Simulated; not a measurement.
```
Co Ti
1.0
     2.01461   -2.01461    0.00000
     0.00000    2.01461   -2.01461
     6.69953    6.69953    6.69953
Co Ti
3 3
Direct
  0.00000 0.00000 0.00000
  0.66667 0.33333 0.33333
  0.33333 0.66667 0.66667
  0.33333 0.66667 0.16667
  0.00000 0.00000 0.50000
  0.66667 0.33333 0.83333
```

Space group R-3m; started from the CuPt (L1_1) prototype, which need not be the ambient phase; spin-polarised.

These are results of DFT r2SCAN, scalar-relativistic, plane waves, PAW, not measurements.

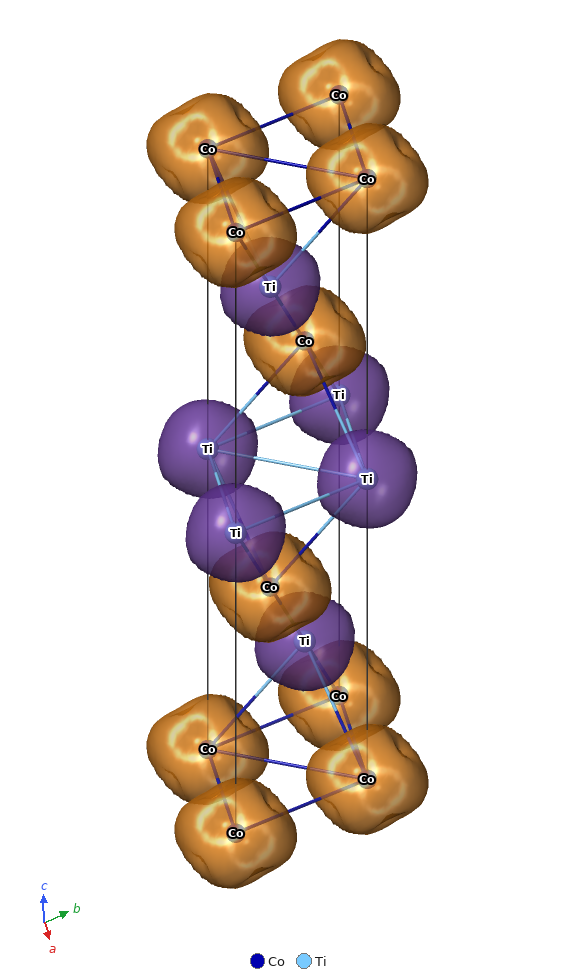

TiCo. Isosurfaces of the spin density at +0.03 (orange) and −0.03 e/Å³ (purple), seen at an oblique angle. Sticks mark near contacts.

The density is the valence pseudo-density of a PAW calculation; it isn't the true density close to the nuclei.

### Describe the spin distribution.

The largest spin moments sit on Co: +1.2 μB (×3) in one cell of 6 atoms, with smaller moments on other sites: Ti (up to −0.25 μB): parallel moments on the main sites in this solution. The cell of the calculation (2 atoms) carries 0.8 μB of net spin moment.

Time and hardware: the r2SCAN cell relaxation behind this (2 atoms in its input) took 2.3 min of wall time on one thread of Intel Xeon 6975P-C (Granite Rapids), with a peak memory of 0.98 GiB. The host was shared with other jobs. The program was a development build.
